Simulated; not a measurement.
## BaAu2: single-point calculation

The run: single-point calculation of BaAu2 (P6/mmm, 3 atoms in the cell). Method and program: DFT, PBE, plane waves, PAW, no spin polarisation.

The structure was built on a prototype by a generator; it need not be a known phase. Some settings of this run were made unusual or wrong on purpose. Figures and captions count atoms from 1; the log counts them from 0 in places.

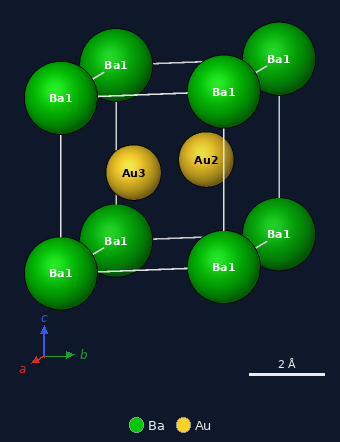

The input geometry (spheres-only view of the cell of the calculation, seen slightly off an axis; atoms are numbered from 1 in the order of the input). An atom can appear more than once, as a periodic image.

Input file
```yaml
crystal:
  lattice:
    - [4.444488768095, -2.886745871347e-11, 0.0]
    - [-2.222244384022, 3.849040180019, 0.0]
    - [0.0, 0.0, 4.8123238285]
  atoms:
    - { symbol: Ba, position: [0.0, 0.0, 0.0] }
    - { symbol: Au, position: [0.3333333333333, 0.6666666666667, 0.5] }
    - { symbol: Au, position: [0.6666666666667, 0.3333333333333, 0.5] }
basis:
  ecutwfc: 420
  ecutrho_ratio: 4
kpoints:
  mp_grid: { grid: [10, 10, 8] }
hamiltonian:
  xc: pbe
scf:
  occupations: { method: gaussian, width: 0.05 }
  mixing: { algorithm: broyden, beta: 1.0, ndim: 1, preconditioner: none }
  max_iter: 60
output:
  forces: true
  stress: true
```

Run on 4 threads of Arm Neoverse V1, 24 GiB of memory available, shared host.

Command:
```bash
dft run input.yaml --threads 4 --pin off --max-ram 9216MiB --backend cpu --events-out ev --progress --plain --runs-dir out
```

Log
```
Engine: dft, aarch64-unknown-linux-gnu
Pseudopotentials: kind: paw
Pseudopotential: Ba, paw, valence charge 10, recommended cutoff 420 eV (normal), Ba.paw
Pseudopotential: Au, paw, valence charge 19, recommended cutoff 420 eV (normal), Au.paw
Functional definition: PBE
  parameter kappa = 0.804
  parameter beta = 0.06672455060314922
  exchange = pbe_x(kappa = kappa, mu = beta*pi^2/3)
  correlation = pbe_c(beta = beta)
Crystal: 3 atoms, lattice volume = 82.324 Å³
Basis set: ecut = 420 eV, 1595 PW (Γ), exchange–correlation on 60×60×72 points (8 copies of the dense FFT grid, shifted against one another)
Bands: 28, of which v1, the nominal top of the filled ones, is band 24 counted from 1 (23 counted from 0)
Symmetry: 24 space group operations
Space group: P6/mmm (ITA 191), of the structure as read, at distance tolerance 4.4e-5 Å
k-points: 70 of 800
Non-local potential: Ba, projectors of the file, l = 0: 3, l = 1: 2, l = 2: 2, l = 3: 2
Non-local potential: Au, projectors of the file, l = 0: 3, l = 1: 2, l = 2: 2, l = 3: 1
PAW form: soft (Blöchl's): semilocal exchange-correlation on the pseudo side does not see the compensation charge
PAW one-centre angular grid: Ba, 194 points (default); XC on 64 Gauss nodes
PAW one-centre angular grid: Au, 590 points (default); XC on 64 Gauss nodes
Initial density: superposition of atomic densities (neutral atoms: chi_scale 0, normalization atom), corrected by the library's trained network
Initial wavefunctions: pseudopotential atomic-orbital guess
Functional: x = pbe(κ = 0.804, μ = 0.2195149727645171), c = pbe(β = 0.06672455060314922)
SCF iter   1: F=—  HF=-32249.847292 eV  |F-HF|=—  |Δ(HF+E_count)|=         —  Δρ=2.18e-3  dr2=9.37e-3  ethr=1.77e-3  ⟨swp⟩=7.7  Hψ=9548  notcnv=0
SCF iter   2: F=—  HF=-32249.847863 eV  |F-HF|=—  |Δ(HF+E_count)|=   5.71e-4  Δρ=1.93e-3  dr2=1.24e-2  ethr=1.95e-5  ⟨swp⟩=3.0  Hψ=5705  notcnv=0  defer=8  κ⁻¹=1.0e0(r=1)
SCF iter   3: F=—  HF=-32249.845059 eV  |F-HF|=—  |Δ(HF+E_count)|=   2.80e-3  Δρ=1.59e-3  dr2=3.45e-3  ethr=1.95e-5  ⟨swp⟩=2.5  Hψ=3404  notcnv=0  defer=8  κ⁻¹=1.0e0(r=1)
SCF iter   4: F=—  HF=-32249.844725 eV  |F-HF|=—  |Δ(HF+E_count)|=   3.34e-4  Δρ=1.36e-3  dr2=1.86e-3  ethr=7.20e-6  ⟨swp⟩=2.0  Hψ=3682  notcnv=0  defer=8  κ⁻¹=1.0e0(r=1)
SCF iter   5: F=—  HF=-32249.844234 eV  |F-HF|=—  |Δ(HF+E_count)|=   4.90e-4  Δρ=2.58e-4  dr2=2.40e-4  ethr=3.87e-6  ⟨swp⟩=2.2  Hψ=3107  notcnv=0  defer=8  κ⁻¹=1.0e0(r=1)
SCF iter   6: F=—  HF=-32249.844458 eV  |F-HF|=—  |Δ(HF+E_count)|=   2.23e-4  Δρ=7.72e-4  dr2=1.17e-3  ethr=4.99e-7  ⟨swp⟩=2.4  Hψ=3796  notcnv=0  defer=8  κ⁻¹=1.0e0(r=1)
SCF iter   7: F=—  HF=-32249.844176 eV  |F-HF|=—  |Δ(HF+E_count)|=   2.82e-4  Δρ=2.59e-4  dr2=6.26e-5  ethr=4.99e-7  ⟨swp⟩=2.2  Hψ=3615  notcnv=0  defer=8  κ⁻¹=1.0e0(r=1)
SCF iter   8: F=—  HF=-32249.844179 eV  |F-HF|=—  |Δ(HF+E_count)|=   2.99e-6  Δρ=1.49e-4  dr2=2.68e-5  ethr=1.30e-7  ⟨swp⟩=2.0  Hψ=3585  notcnv=0  defer=6  κ⁻¹=1.0e0(r=1)
SCF iter   9: F=—  HF=-32249.844173 eV  |F-HF|=—  |Δ(HF+E_count)|=   5.17e-6  Δρ=1.01e-4  dr2=2.06e-5  ethr=5.58e-8  ⟨swp⟩=2.0  Hψ=3332  notcnv=0  defer=6  κ⁻¹=1.0e0(r=1)
SCF iter  10: F=—  HF=-32249.844184 eV  |F-HF|=—  |Δ(HF+E_count)|=   1.07e-5  Δρ=2.30e-4  dr2=6.29e-5  ethr=4.29e-8  ⟨swp⟩=2.2  Hψ=3632  notcnv=0  defer=6  κ⁻¹=1.0e0(r=1)
SCF iter  11: F=—  HF=-32249.844169 eV  |F-HF|=—  |Δ(HF+E_count)|=   1.55e-5  Δρ=3.04e-5  dr2=1.39e-6  ethr=4.29e-8  ⟨swp⟩=2.0  Hψ=3585  notcnv=0  defer=6  κ⁻¹=1.0e0(r=1)
SCF iter  12: F=—  HF=-32249.844169 eV  |F-HF|=—  |Δ(HF+E_count)|=   8.27e-8  Δρ=2.36e-5  dr2=1.96e-6  ethr=2.90e-9  ⟨swp⟩=2.7  Hψ=3773  notcnv=0  defer=6  κ⁻¹=1.0e0(r=1)
SCF iter  13: F=—  HF=-32249.844168 eV  |F-HF|=—  |Δ(HF+E_count)|=   3.72e-7  Δρ=3.01e-5  dr2=1.08e-6  ethr=2.90e-9  ⟨swp⟩=2.1  Hψ=3076  notcnv=0  defer=6  κ⁻¹=1.0e0(r=1)
SCF iter  14: F=—  HF=-32249.844168 eV  |F-HF|=—  |Δ(HF+E_count)|=   9.29e-8  Δρ=2.55e-5  dr2=5.90e-7  ethr=2.26e-9  ⟨swp⟩=2.0  Hψ=3528  notcnv=0  defer=6  κ⁻¹=1.0e0(r=1)
SCF iter  15: F=-32249.844168 eV  HF=-32249.844168 eV  |F-HF|=7.45e-8  |Δ(HF+E_count)|=   1.57e-7  Δρ=4.98e-6  dr2=8.79e-8  ethr=2.08e-10  ⟨swp⟩=5.0  Hψ=9352  notcnv=0
SCF 1 converged in 15 iterations: F = -32249.844168 eV  dr2 = 8.79e-8
  greatest PAW one-centre occupation: 1.000 electrons in one spin orbital (limit 2), on the Au atom at site 2 (counted from 0), in its partial waves of l = 0
```

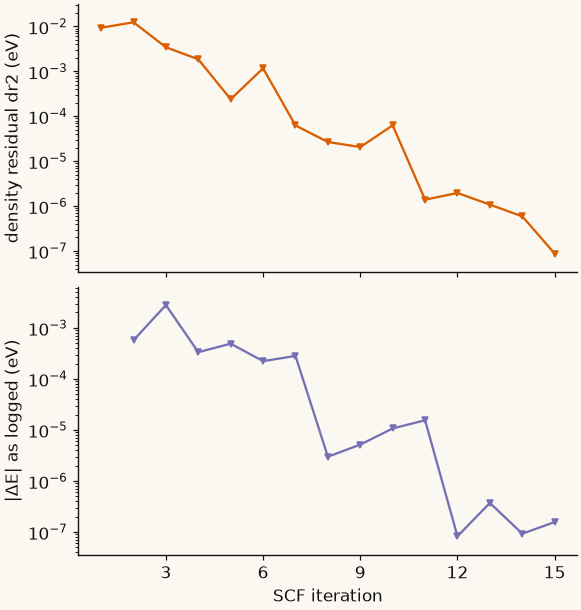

Convergence of the self-consistent field: density residual dr2 and size of the energy change against the SCF iteration. The residual falls unevenly and jumps up by a factor of two or more 2 times on the way down.

```
SCF converged after 15 iterations
Stability not checked: this state was not tested for a lower state beside it, because the mixer in use, unlike msr1, does not test its closes by its own steps (another_mixer; see scf.mixing.algorithm and scf.lower_state_search)
Free energy (F): -32249.844168 eV
Harris-Foulkes:  -32249.844168 eV  (|F-HF|=7.45e-8)
Internal energy: -32249.842913 eV  (E = F + TS)
E sigma→0 (E₀):  -32249.843541 eV
Entropy (-TS):   -0.001255 eV (-0.418 meV/atom)
Fermi energy:    13.384559 eV
--- Per-component energies (eV) ---
  E_band       = -712.867926
  E_kinetic    = 1384.245396
  E_local      = -6131.403888  (includes V_loc(G=0)·N_el)
  E_nonlocal   = 202.028788
  E_hartree    = 2640.682393
  E_xc         = -627.005256
  E_vxc        = -689.833197  (∫ρ·V_xc dr)
  E_paw        = -24638.759187  (= ΣΔE_a)
  E_vpaw       = -759.291840  (= ΣTr[D̂ρ^β])
  E_aug_tail   = 0.002858  (compensation charges beyond the density's cutoff)
  E_ewald      = -5079.634017
  E_smearing   = -0.001255  (= −TS)
  E_closure    = -0.000000  (closes the sum)
  Σ components = -32249.844168   (vs F -32249.844168, Δ=0.00e0)
--- Forces (eV/Å), atoms counted from 1 ---
  atom   1  Ba    -0.00000000     0.00000000     0.00000000
  atom   2  Au     0.00000000    -0.00000000     0.00000000
  atom   3  Au    -0.00000000     0.00000000     0.00000000
  max |Σ_I F_I| component: 1.85e-17 eV/Å
--- Stress (GPa, compression-positive) ---
       13.879217       0.000000       0.000000
        0.000000      13.879217       0.000000
        0.000000       0.000000      -0.813791
  P = ⅓ Tr σ = 8.9815 GPa (89.815 kbar)
```

What the run reported

```tsv
quantity	value
outcome	converged
space group (tolerance 0.01 Å)	P6/mmm (191)
electrons treated	48
free energy	−32249.8442 eV
Fermi energy	13.385 eV
pressure	8.98 GPa
largest force (length of the vector)	under 0.001 eV/Å
wall time	4.3 s (CPU time 16 s)
peak memory	0.44 GiB
```

Notes

This input holds a deliberate fault: mixing far too strong (`scf.mixing`). It hardly changed the energy here: the run converged to that of the sound run within 1 meV per atom.
